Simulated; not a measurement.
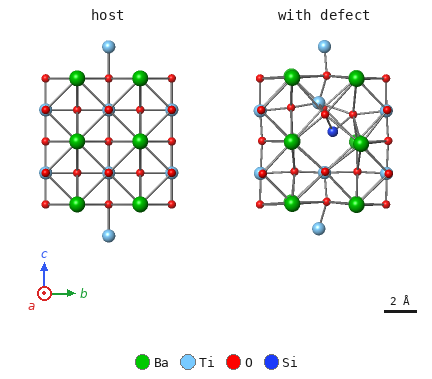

Left: perfect BaTiO3. Right: the same region with one point defect, after relaxing the atoms in a supercell of 40 sites. Style: ball-and-stick. Shown: the atoms within 6.0 Å of one point, in a slice 5.0 Å thick across the line of sight, along the a axis.

Level of theory: DFT, PBEsol, PAW, plane waves. Settings: plane-wave cutoff 420 eV; k-point mesh 1 × 1 × 1; mesh shifted by (0.25, 0.25, 0.25); collinear spin. Fermi-Dirac smearing of 0.01 eV. A uniform background neutralises the charged cell. The axes drawn are those of the host's conventional cell.

What kind of defect was made?

An oxygen atom is replaced by silicon.

The charge state of the cell is +1.

What does the relaxation do around it?

In the host the O atom has 2 Ti at 1.99 Å; the Si atom ends with 2 O at 1.74 Å. Of the host's atoms, a titanium atom moves furthest from its site, by 0.71 Å. The Si atom itself moves about 0.94 Å from where it was put, the exact value depending on how a shift of the host is counted. The cell's net moment is 1.00 μB.

Limits of the set-up: the periodic images lie only 7.9 Å apart, so the values are limited by the cell's size; the cell is charged, on a uniform background, and energies carry no finite-size correction.

The PBEsol relaxation behind this (40 atoms in its input) took 3.5 min on 7 threads of Arm Neoverse V2. The command was `dft run in.yaml --threads 7 --pin off --max-ram 13300MiB --runs-dir r --events-out ev --progress --plain`. The machine was shared, and the program was a development build.
